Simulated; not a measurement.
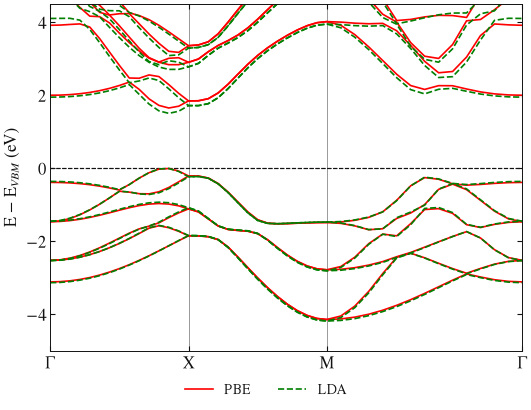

Band structures of PbS (sheet), 4 atoms in the cell, by two methods on the same cell. Each is counted from its own valence-band top.

What changes from one method to the other?

PBE gives a gap of 1.66 eV along the path and LDA gives a gap of 1.51 eV along the path. Over the top 3 filled bands the two differ by 0.01 eV on average.

Settings. PBE: DFT PBE, scalar-relativistic, plane waves, PAW, no spin polarisation, 6×6×1 k mesh, 420 eV cutoff. LDA: DFT LDA, scalar-relativistic, plane waves, PAW, no spin polarisation, 6×6×1 k mesh, 420 eV cutoff.

The structure is an invented one, so it need not be a known or stable phase. Spin-orbit coupling is left out, which matters for Pb.

Cost: of two timed runs behind this (inputs of 4 atoms), the shorter took 90 s of wall time and the longer 98 s, on one thread of Intel Xeon Platinum 8259CL (Skylake/Cascade Lake). The hosts were shared with other jobs. The program was a development build.
